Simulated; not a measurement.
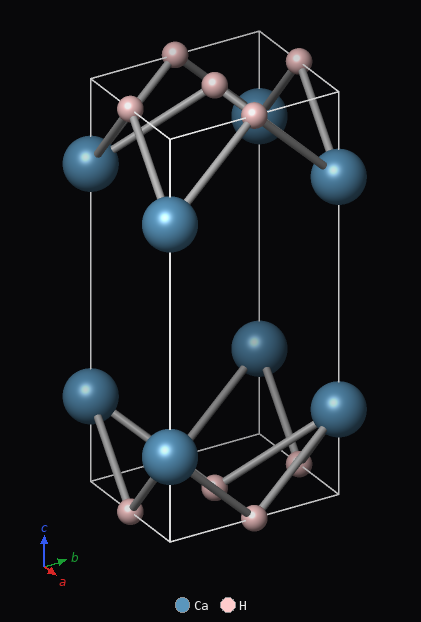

The figure gives a ball-and-stick picture of the atoms, viewed slightly off an axis. The wireframe shows the conventional unit cell. Cell: a = 3.98 Å, b = 3.98 Å, c = 6.53 Å, α = 90.00°, β = 90.00°, γ = 120.00°.

Starting structure: a random cell made by a generator, so it need not be a real form of the compound. Earlier steps of the study may have refined or changed the cell and positions. It was run through an electronic-structure code as a DFT input.

Question: Give a description of the structure.

Answer: Its composition is Ca₂H₃. The symmetry is that of P6/mmm (No. 191), on a primitive hexagonal lattice. In the cell are 2 Ca, 3 H, which makes 1 formula unit. The Ca atoms are each bonded to six H at about 2.4 Å. Around each H lie four Ca at about 2.4 Å. The contacts within bonding distance build Ca2H3 layers parallel to (001).

Method: DFT PBE, scalar-relativistic, plane waves, PAW; a cutoff energy of 420 eV, k-points on a 12×12×6 grid, Gaussian smearing of 0.1 eV, no spin polarisation.

Question: What is the electronic character?

Answer: No gap: in this calculation bands cross the Fermi level.

Question: List the Bader charges.

Answer: Ca +0.86 e; H -0.57 e.

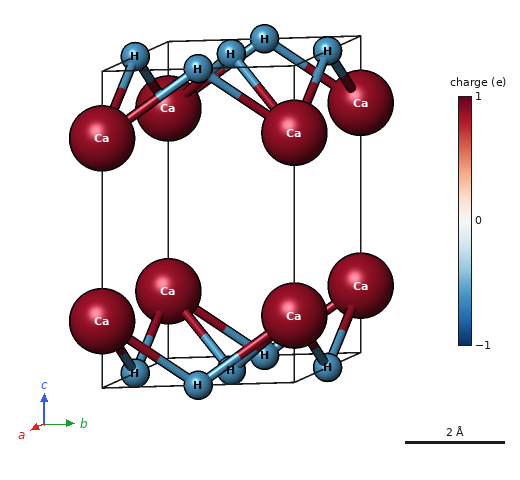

The atoms coloured by those charges. The run's cell of 5 atoms is drawn.

Question: Is this the optimised geometry for these settings?

Answer: Yes. All forces vanish to within 0.01 eV/Å. The pressure is 0.0 GPa, close to zero.

Time and hardware: the PBE single point behind this (5 atoms in its input) needed 29 s of wall time on one thread of Arm Neoverse V2, with a peak memory of 0.42 GiB. The command was `dft run input.yaml --threads 1 --pin off --max-ram 2048MiB --backend cpu --events-out ev --progress --plain --runs-dir out`. The host was shared, so the time is rough. The program was a development build.
